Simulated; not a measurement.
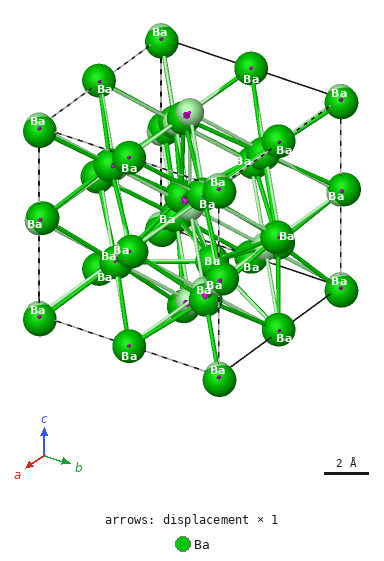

This is a relaxation of a defect cell of composition Ba. The starting structure is drawn faded, the final one solid; purple arrows show the displacements, at their true length.

The picture is a ball-and-stick view of the cell of the calculation (origin shifted), seen from a free direction.

It is an interstitial Ba in bcc Ba. The run was meant to prepare an end point of a later path (interstitial hop) calculation, from a guessed geometry; whether the relaxed structure still is that end point isn't judged here.

All numbers below come from an electronic-structure code, DFT PBE-D3(BJ), scalar-relativistic, plane waves, PAW.

Input
```yaml
crystal:
  lattice:
    - [10.04, 0.0, 0.0]
    - [0.0, 10.04, 0.0]
    - [0.0, 0.0, 10.04]
  atoms:
    - { symbol: Ba, position: [0.0, 0.0, 0.0] }
    - { symbol: Ba, position: [0.5, 0.0, 0.0] }
    - { symbol: Ba, position: [0.0, 0.5, 0.0] }
    - { symbol: Ba, position: [0.0, 0.0, 0.5] }
    - { symbol: Ba, position: [0.25, 0.25, 0.25] }
    - { symbol: Ba, position: [0.5, 0.5, 0.0] }
    - { symbol: Ba, position: [0.5, 0.0, 0.5] }
    - { symbol: Ba, position: [0.75, 0.25, 0.25] }
    - { symbol: Ba, position: [0.0, 0.5, 0.5] }
    - { symbol: Ba, position: [0.25, 0.75, 0.25] }
    - { symbol: Ba, position: [0.25, 0.25, 0.75] }
    - { symbol: Ba, position: [0.5, 0.5, 0.5] }
    - { symbol: Ba, position: [0.75, 0.75, 0.25] }
    - { symbol: Ba, position: [0.75, 0.25, 0.75] }
    - { symbol: Ba, position: [0.25, 0.75, 0.75] }
    - { symbol: Ba, position: [0.75, 0.75, 0.75] }
    - { symbol: Ba, position: [0.00193758, 0.12205465, 0.25212237] }
basis:
  ecutwfc: 420.0
kpoints:
  mp_grid: { grid: [2, 2, 2] }
hamiltonian:
  xc: pbe
  dispersion: d3bj
scf:
  occupations: { method: gaussian, width: 0.15 }
  lower_state_search: "off"
relax:
  f_tol: 0.03
  max_steps: 60
  adjacent_minimum: "off"
output:
  write_density: true
  write_potential: true
  elf: true
  volumetric_format: npy
```

Run as
```bash
dft run input.yaml --threads 4 --pin off --max-ram 10240MiB --backend cpu --events-out ev --progress --plain --runs-dir out
```

Q: What happened in the run?

A: The largest moves, 0.64 Å, are those of Ba1, Ba4, Ba5 and Ba8. Ba4 goes along [1 −3 3]. The lattice vectors keep their values. Near-neighbour distances that change, for instance: Ba1–Ba8 4.347 → 5.378 Å, Ba1–Ba5 4.347 → 5.374 Å, Ba1–Ba4 5.020 → 4.075 Å, Ba4–Ba17 2.774 → 3.418 Å. The energy falls by 2.538 eV per cell of the calculation in 9 accepted moves (11 points after the start). Largest force component: 2.9 eV/Å at the start, 0.017 eV/Å at the end. The line search rejected the trial step at point 10 of the run, counted from 0. 1 step only repeated the SCF at the same geometry. The forces were under the threshold at step 4 (counted from 0), but the run went on from there.

Cost: the PBE-D3(BJ) relaxation behind this (17 atoms in its input) took 2.8 min (wall time) on 4 threads of Arm Neoverse V1, with a peak memory of 2.8 GiB. The host was shared, and the program was a development build.
